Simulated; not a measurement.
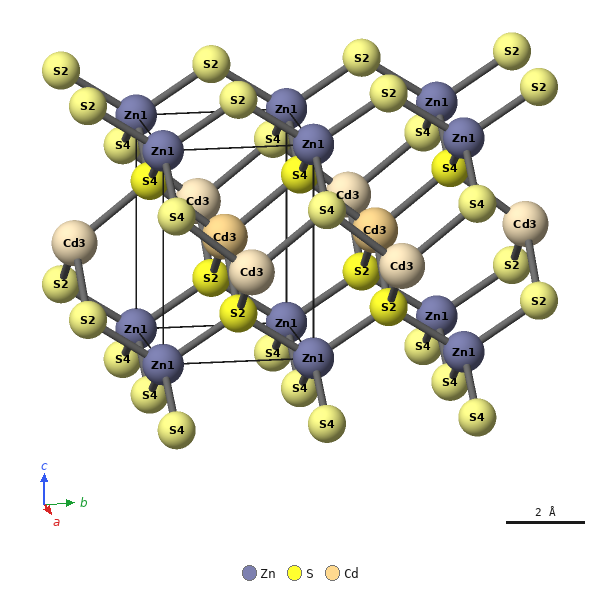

**Figure 1.** The structure (ball-and-stick view of the cell of the calculation, repeated 1 × 2 × 1, seen slightly off an axis; neighbours outside the cell are drawn fainter; atoms are numbered from 1 in the order of the input). An atom can appear more than once, as a periodic image. Near neighbours in the periodic cell (some may lie outside the picture): Zn has 4 S at 2.35 Å; S has 2 Cd at 2.53 Å and 2 Zn at 2.35 Å; Cd has 4 S at 2.53 Å.

**Wannier-function calculation, with input and output: ZnCdS₂**

System: ZnCdS₂ (P-4m2, 4 atoms in the cell).
Method: maximally localised Wannier functions of PBE bands, plane waves, PAW, no spin polarisation.

The structure was built on a prototype by a generator; it need not be a known phase. The geometry comes from this level: r2SCAN. It belongs to a series of runs on one base structure; here: anion s p. Figures and captions count atoms from 1; the log counts them from 0 in places.

**Log**
```
scf.n_extra_bands = 6 over 22 filled bands (N_el = 44.0): the run solves 28 bands
Engine: dft, aarch64-unknown-linux-gnu
Pseudopotentials: kind: paw
Pseudopotential: Zn, paw, valence charge 12, recommended cutoff 420 eV (normal), Zn.paw
Pseudopotential: S, paw, valence charge 6, recommended cutoff 420 eV (normal), S.paw
Pseudopotential: Cd, paw, valence charge 20, recommended cutoff 420 eV (normal), Cd.paw
Functional definition: PBE
  parameter kappa = 0.804
  parameter beta = 0.06672455060314922
  exchange = pbe_x(kappa = kappa, mu = beta*pi^2/3)
  correlation = pbe_c(beta = beta)
Crystal: 4 atoms, lattice volume = 89.267 Å³
Basis set: ecut = 420 eV, 1763 PW (Γ)
Bands: 28, of which v1, the nominal top of the filled ones, is band 22 counted from 1 (21 counted from 0)
Symmetry: 8 space group operations
Space group: P-4m2 (ITA 115), of the structure as read, at distance tolerance 4.5e-5 Å
k-points: 30 of 144 (time reversal used)
Non-local potential: Zn, projectors of the file, l = 0: 2, l = 1: 2, l = 2: 3, l = 3: 1
Non-local potential: S, projectors of the file, l = 0: 2, l = 1: 2, l = 2: 2
Non-local potential: Cd, projectors of the file, l = 0: 3, l = 1: 2, l = 2: 2, l = 3: 1
PAW form: soft (Blöchl's): semilocal exchange-correlation on the pseudo side does not see the compensation charge
PAW one-centre angular grid: Zn, 590 points (default); XC on 64 Gauss nodes
PAW one-centre angular grid: S, 110 points (default); XC on 64 Gauss nodes
PAW one-centre angular grid: Cd, 590 points (default); XC on 64 Gauss nodes
Initial density: superposition of atomic densities (neutral atoms: chi_scale 0, normalization atom), corrected by the library's trained network
Initial wavefunctions: pseudopotential atomic-orbital guess
Functional: x = pbe(κ = 0.804, μ = 0.2195149727645171), c = pbe(β = 0.06672455060314922)
SCF iter   1: F=—  HF=-13380.479615 eV  |F-HF|=—  |Δ(HF+E_count)|=         —  Δρ=5.79e-4  dr2=3.87e-4  ethr=1.77e-3  ⟨swp⟩=5.0  Hψ=3023  notcnv=0  defer=110
preconditioner: auto → Resta (q_TF=auto, 2.425 Å⁻¹)  ε∞=5.2  [insulator: Δε(μ)=1.438 eV  Ē_g=11.524 eV  n_scr=20 (ndim 8)  ℏωp=23.6 eV  f_vac=0.079  ε∞_Penn≈5.2]
SCF iter   2: F=—  HF=-13380.480636 eV  |F-HF|=—  |Δ(HF+E_count)|=   1.02e-3  Δρ=3.84e-4  dr2=1.29e-4  ethr=8.80e-7  ⟨swp⟩=3.0  Hψ=1910  notcnv=0  defer=118
SCF iter   3: F=—  HF=-13380.480701 eV  |F-HF|=—  |Δ(HF+E_count)|=   6.51e-5  Δρ=1.54e-4  dr2=1.94e-5  ethr=2.93e-7  ⟨swp⟩=2.0  Hψ=1189  notcnv=0  defer=110
SCF iter   4: F=—  HF=-13380.480720 eV  |F-HF|=—  |Δ(HF+E_count)|=   1.83e-5  Δρ=6.92e-5  dr2=3.73e-6  ethr=4.42e-8  ⟨swp⟩=2.0  Hψ=1273  notcnv=0  defer=58
SCF iter   5: F=—  HF=-13380.480721 eV  |F-HF|=—  |Δ(HF+E_count)|=   8.30e-7  Δρ=3.23e-5  dr2=1.03e-6  ethr=8.49e-9  ⟨swp⟩=2.1  Hψ=1117  notcnv=0  defer=58
SCF iter   6: F=—  HF=-13380.480722 eV  |F-HF|=—  |Δ(HF+E_count)|=   1.35e-6  Δρ=9.06e-6  dr2=1.08e-7  ethr=2.34e-9  ⟨swp⟩=2.0  Hψ=1283  notcnv=0  defer=63
SCF iter   7: F=-13380.480722 eV  HF=-13380.480722 eV  |F-HF|=8.73e-9  |Δ(HF+E_count)|=   1.39e-7  Δρ=3.31e-6  dr2=1.04e-8  ethr=2.27e-10  ⟨swp⟩=7.1  Hψ=3183  notcnv=0
SCF 1 converged in 7 iterations: F = -13380.480722 eV  dr2 = 1.04e-8
  greatest PAW one-centre occupation: 1.000 electrons in one spin orbital (limit 2), on the Cd atom at site 2 (counted from 0), in its partial waves of l = 0
NSCF: frozen V_eff on 93 k-points
NSCF: frozen V_eff on 21 k-points
the Wannier pass solved 21 of the 64 points of its mesh, and has the states at the others by symmetry: states obtained by the crystal's operations at points that were solved too leave a residual of 4.36e-13 eV (read by the count's bands and the next), within 8.33e-6 eV
SCF converged after 7 iterations
Free energy (F): -13380.480722 eV
Harris-Foulkes:  -13380.480722 eV  (|F-HF|=8.73e-9)
Internal energy: -13380.480722 eV  (E = F + TS)
E sigma→0 (E₀):  -13380.480722 eV
Fermi energy:    6.423138 eV
--- Per-component energies (eV) ---
  E_band       = -504.050357
  E_kinetic    = 849.934889
  E_local      = -6098.458451  (includes V_loc(G=0)·N_el)
  E_nonlocal   = 705.138559
  E_hartree    = 2717.948763
  E_xc         = -508.128624
  E_vxc        = -448.451942  (∫ρ·V_xc dr)
  E_paw        = -7112.584285  (= ΣΔE_a)
  E_vpaw       = -948.112952  (= ΣTr[D̂ρ^β])
  E_aug_tail   = -0.000343  (compensation charges beyond the density's cutoff)
  E_ewald      = -3934.331230
  E_smearing   = -0.000000  (= −TS)
  E_closure    = -0.000000  (closes the sum)
  Σ components = -13380.480722   (vs F -13380.480722, Δ=0.00e0)
--- Band table (eV; the first three rows and the last of 30) ---
  k-point 0: bands = ["-94.9548", "-56.0367", "-56.0367", "-56.0080", "-6.3232", "-5.4127", "-1.2013", "-1.2013", "-1.0769", "-1.0413", "-0.8498", "0.3026", "0.3026", "0.3847", "0.5848", "0.6424", "2.1026", "4.3488", "4.3488", "6.2554", "6.4231", "6.4231", "7.8665", "10.0198", "10.6058", "12.8922", "12.8950", "12.8950"]
  k-point 1: bands = ["-94.9548", "-56.0367", "-56.0367", "-56.0080", "-6.2227", "-5.5280", "-1.2014", "-1.2014", "-1.1771", "-1.0139", "-0.8493", "0.2849", "0.2849", "0.3152", "0.5189", "0.6419", "2.6882", "4.5835", "4.5835", "5.2581", "6.0858", "6.0858", "8.9872", "10.2303", "10.6985", "12.2565", "13.4132", "13.4132"]
  k-point 2: bands = ["-94.9548", "-56.0367", "-56.0367", "-56.0080", "-6.0667", "-5.6993", "-1.2540", "-1.2015", "-1.2015", "-1.0053", "-0.8488", "0.2511", "0.2676", "0.2676", "0.4959", "0.6414", "3.8819", "3.8973", "4.9967", "4.9967", "5.5786", "5.5786", "10.2536", "10.3294", "11.0907", "11.1506", "14.3137", "14.4680"]
  k-point 29: bands = ["-94.9548", "-56.0373", "-56.0373", "-56.0079", "-5.4336", "-5.4336", "-1.1013", "-0.9606", "-0.9048", "-0.7891", "-0.7891", "0.4133", "0.4172", "0.5747", "0.7787", "0.7787", "1.6590", "2.7800", "3.8698", "3.9459", "3.9459", "4.0557", "11.8193", "11.9242", "11.9242", "12.2571", "13.6831", "13.6831"]
Wannier search: line search 1 of at most 3000: gauge-dependent spread (as the search counts it) 3.1818982 Å², largest recent change 2.6e-1 Å² and fall left 5.3e-4 Å² against conv_tol 1.0e-8 Å², 0 stops escaped
```

**File rho_z.tsv**
```
# z_ang	rho[e/angstrom^3]
# format = dft-planar-average/11
# lattice	3.957336267	0.000000000	0.000000000
# lattice	0.000000000	3.957336267	0.000000000
# lattice	0.000000000	0.000000000	5.700126206
# sites	4
# site	30	0.000000000	0.000000000	0.000000000
# site	16	0.000000000	1.978668133	1.277005141
# site	48	1.978668133	1.978668133	2.850063103
# site	16	1.978668133	0.000000000	4.423121065
0.000000	1.078011e0
0.142503	9.159239e-1
0.285006	6.052484e-1
0.427509	3.896536e-1
0.570013	3.060273e-1
0.712516	2.877796e-1
0.855019	2.861653e-1
0.997522	2.832382e-1
1.140025	2.765970e-1
1.282528	2.713006e-1
1.425032	2.706682e-1
1.567535	2.707683e-1
1.710038	2.655302e-1
1.852541	2.568684e-1
1.995044	2.615751e-1
2.137547	3.139536e-1
2.280050	4.537545e-1
2.422554	6.944024e-1
2.565057	9.916485e-1
2.707560	1.245151e0
2.850063	1.345639e0
2.992566	1.245151e0
3.135069	9.916485e-1
3.277573	6.944024e-1
3.420076	4.537545e-1
3.562579	3.139536e-1
3.705082	2.615751e-1
3.847585	2.568684e-1
3.990088	2.655302e-1
4.132591	2.707683e-1
4.275095	2.706682e-1
4.417598	2.713006e-1
4.560101	2.765970e-1
4.702604	2.832382e-1
4.845107	2.861653e-1
4.987610	2.877796e-1
5.130114	3.060273e-1
5.272617	3.896536e-1
5.415120	6.052484e-1
5.557623	9.159239e-1
```

**File v_z.tsv**
```
# z_ang	v_es[eV]	v_tot[eV]
# format = dft-planar-average/11
# xc	pbe
# density_cutoff_ev	1680
# datasets	Zn=:simpson_from_first_knot:soft	S=:simpson_from_first_knot:soft	Cd=:simpson_from_first_knot:soft
# lattice	3.957336267	0.000000000	0.000000000
# lattice	0.000000000	3.957336267	0.000000000
# lattice	0.000000000	0.000000000	5.700126206
# sites	4
# site	30	0.000000000	0.000000000	0.000000000
# site	16	0.000000000	1.978668133	1.277005141
# site	48	1.978668133	1.978668133	2.850063103
# site	16	1.978668133	0.000000000	4.423121065
0.000000	3.803717e0	-6.020666e0
0.142503	3.920322e0	-5.863221e0
0.285006	4.231222e0	-5.447889e0
0.427509	4.544335e0	-4.964804e0
0.570013	4.604861e0	-4.719536e0
0.712516	4.446538e0	-4.745856e0
0.855019	4.309894e0	-4.920132e0
0.997522	4.206687e0	-5.171553e0
1.140025	4.120192e0	-5.392246e0
1.282528	4.143035e0	-5.401275e0
1.425032	4.252486e0	-5.175909e0
1.567535	4.489215e0	-4.700000e0
1.710038	4.959599e0	-3.988265e0
1.852541	5.566738e0	-3.269446e0
1.995044	5.956913e0	-2.886593e0
2.137547	5.901106e0	-3.036325e0
2.280050	5.475164e0	-3.617647e0
2.422554	4.928809e0	-4.367092e0
2.565057	4.410683e0	-5.085004e0
2.707560	4.027575e0	-5.628534e0
2.850063	3.883899e0	-5.828180e0
2.992566	4.027575e0	-5.628534e0
3.135069	4.410683e0	-5.085004e0
3.277573	4.928809e0	-4.367092e0
3.420076	5.475164e0	-3.617647e0
3.562579	5.901106e0	-3.036325e0
3.705082	5.956913e0	-2.886593e0
3.847585	5.566738e0	-3.269446e0
3.990088	4.959599e0	-3.988265e0
4.132591	4.489215e0	-4.700000e0
4.275095	4.252486e0	-5.175909e0
4.417598	4.143035e0	-5.401275e0
4.560101	4.120192e0	-5.392246e0
4.702604	4.206687e0	-5.171553e0
4.845107	4.309894e0	-4.920132e0
4.987610	4.446538e0	-4.745856e0
5.130114	4.604861e0	-4.719536e0
5.272617	4.544335e0	-4.964804e0
5.415120	4.231222e0	-5.447889e0
5.557623	3.920322e0	-5.863221e0
```

**File wannier.spreads.toml**
```
omega_i_ang2 = 15.702208772573101
omega_d_ang2 = 0.005165214899154084
omega_od_ang2 = 0.7007979295291727
omega_total_ang2 = 16.40817191700143
least_projectability = 0.7281256708324279
b_vectors_match_mmn = true
n_iter = 25
converged = true
rejected_fitted_steps = 0

[[wannier]]
r = [-0.5087600932950265, 1.978668133446447, 1.6595955969584808]
spread = 1.9935081094781708

[[wannier]]
r = [1.9786681334434126, -0.5087600931562726, 4.04053060874018]
spread = 1.9935081097999365

[[wannier]]
r = [0.5087600931772475, 1.9786681334513962, 1.6595955971297751]
spread = 1.993508109859639

[[wannier]]
r = [1.9786681334718708, 0.5087600932340535, 4.040530608936136]
spread = 1.9935081100005867

[[wannier]]
r = [1.45245528031824, -0.00000000006073159061795044, 4.765432142390535]
spread = 2.108534869329624

[[wannier]]
r = [2.5048809866966173, -0.000000000044471817747788895, 4.765432142303199]
spread = 2.1085348694233126

[[wannier]]
r = [0.00000000006617875359164212, 1.4524552802520596, 0.9346940635520649]
spread = 2.1085348695500596

[[wannier]]
r = [0.00000000008152785978224992, 2.504880986605892, 0.9346940635746911]
spread = 2.108534869560134

[[curvature_check]]
after_line_search = 13
omega_tilde_before_ang2 = 2.33198234117565
krylov_steps = 29
lowest_ritz_value_ang2 = -1.7731986764831198
residual_ang2 = 4.097591755550911e-9
settled = true
first_negative_step = 3
curvature_along_ang2 = -1.698047608766054
angle_rad = 0.9695406925133466
omega_tilde_after_ang2 = 1.4221772657594918
outcome = "escaped"

[[curvature_check]]
after_line_search = 25
omega_tilde_before_ang2 = 0.7059631444283269
krylov_steps = 21
lowest_ritz_value_ang2 = 1.2523729722226105
residual_ang2 = 3.6723339742942304e-9
settled = true
outcome = "no-negative-curvature"
```

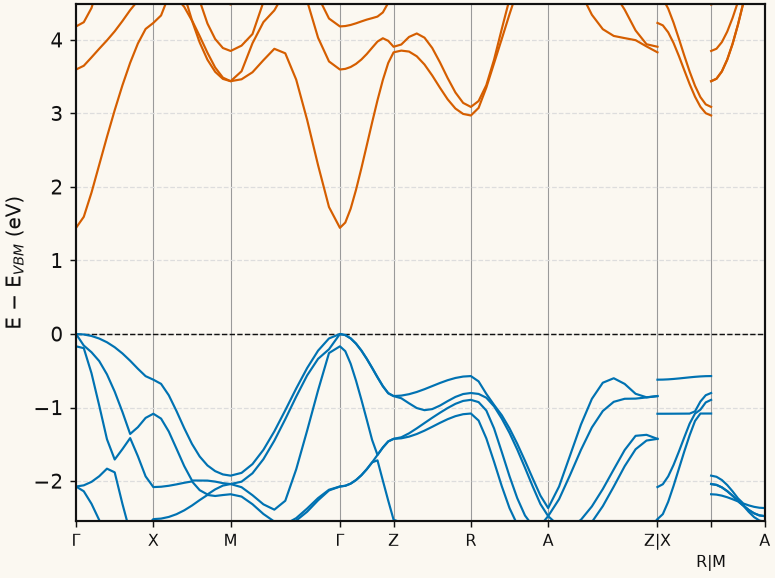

**Figure 2.** Band structure along Γ–X–M–Γ–Z–R–A–Z|X–R|M–A, with energies from the valence-band top. There is a gap of 1.44 eV on this path, direct, at Γ.

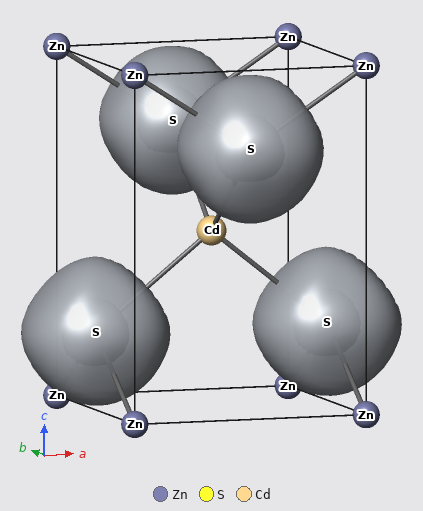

**Figure 3.** Isosurface of the electron localisation function at 0.7 (grey), seen slightly off an axis. Core shells and regions of very low density are left out. Sticks mark near contacts. The outline is the cell set on symmetry axes. Along the contacts the grid gives the following. Zn–S (2.35 Å): the ELF is about 0.55 at the midpoint. Cd–S (2.53 Å): the ELF is about 0.35 at the midpoint. The plotted fields are those of the smooth pseudo-waves, so they aren't physical inside the PAW spheres.

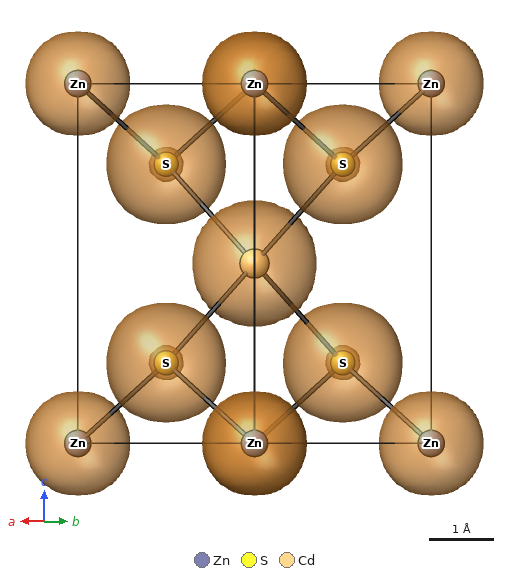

**Figure 4.** Isosurface of the valence electron density at 0.6 e/Å³ (orange), seen along [110]. Sticks mark near contacts. The outline is the cell set on symmetry axes. At this value the density breaks into separate islands; it holds about 75 % of the electrons treated as valence (semicore included). It is pinched off along the Zn–S (2.35 Å) and Cd–S (2.53 Å) contacts. On the grid the lowest density along these lines, outside the cores, is 0.46 e/Å³ (Zn–S, 2.35 Å) and 0.42 e/Å³ (Cd–S, 2.53 Å).

The run was set up as follows.

**Input file**
```yaml
crystal:
  lattice:
    - [3.9573362669, 0.0, 0.0]
    - [0.0, 3.9573362669, 0.0]
    - [0.0, 0.0, 5.7001262059]
  atoms:
    - { symbol: Zn, position: [0.0, 0.0, 0.0] }
    - { symbol: S, position: [0.0, 0.5, 0.2240310293] }
    - { symbol: Cd, position: [0.5, 0.5, 0.5] }
    - { symbol: S, position: [0.5, 0.0, 0.7759689707] }
kpoints:
  mp_grid: { grid: [6, 6, 4] }
  band_path:
    path:
      - [[0.0, 0.0, 0.0], [-1.048698077405e-51, 0.5, 4.819058099943e-68], [0.5, 0.5, 3.722630862609e-34], [0.0, 0.0, 0.0], [6.611687081329e-51, -1.832819912334e-84, 0.5], [6.611687081329e-51, 0.5, 0.5], [0.5, 0.5, 0.5], [6.611687081329e-51, -1.832819912334e-84, 0.5]]
      - [[-1.048698077405e-51, 0.5, 4.819058099943e-68], [6.611687081329e-51, 0.5, 0.5]]
      - [[0.5, 0.5, 3.722630862609e-34], [0.5, 0.5, 0.5]]
    npoints: 10
hamiltonian:
  xc: pbe
scf:
  occupations: { method: fixed }
  n_extra_bands: 6
output:
  forces: false
  stress: false
  eigenvalues: true
  wannier:
    kmesh: [4, 4, 4]
    projections: [{ species: S, l: s, shell: 3 }, { species: S, l: p, shell: 3 }]
    minimise: true
    write_hr: true
    conv_tol: 1.0e-08
    max_iter: 3000
  write_density: true
  write_potential: true
  elf: true
  volumetric_format: npy
```

**File wannier.win**
```
! dft wannier90 interface
! projections by site (counted from 0) and shell: 1 3S, 3 3S, 1 3P, 3 3P
! states of the run's bands (counted from 1): 5-6, 17-22
! their least projectability: 0.7281
num_bands = 8
num_wann  = 8
num_iter  = 2000
conv_tol = 1e-8
conv_window = 5
guiding_centres = true
write_hr = true

begin unit_cell_cart
Ang
             3.9573362669                      0.0                      0.0
                      0.0             3.9573362669                      0.0
                      0.0                      0.0             5.7001262059
end unit_cell_cart

begin atoms_frac
Zn                       0.0                      0.0                      0.0
S                        0.0                      0.5             0.2240310293
Cd                       0.5                      0.5                      0.5
S                        0.5                      0.0             0.7759689707
end atoms_frac

mp_grid = 4 4 4
```

Command:
```bash
dft run input.yaml --threads 4 --pin off --max-ram 3686MiB --backend cpu --events-out ev --progress --plain --runs-dir out
```

**Key numbers**

| quantity | value |
| --- | --- |
| outcome | converged |
| space group (tolerance 0.01 Å) | P-4m2 (115) |
| electrons treated | 44 |
| free energy | −13380.4807 eV |
| total spread of the Wannier functions | 16.408 Å² |
| Fermi energy | 6.423 eV |
| gap on the k-point mesh | 1.44 eV |
| hardware | 4 threads of Arm Neoverse V2, 24 GiB of memory available, shared host |
| wall time | 4.4 s (CPU time 17 s) |
| peak memory | 0.43 GiB |
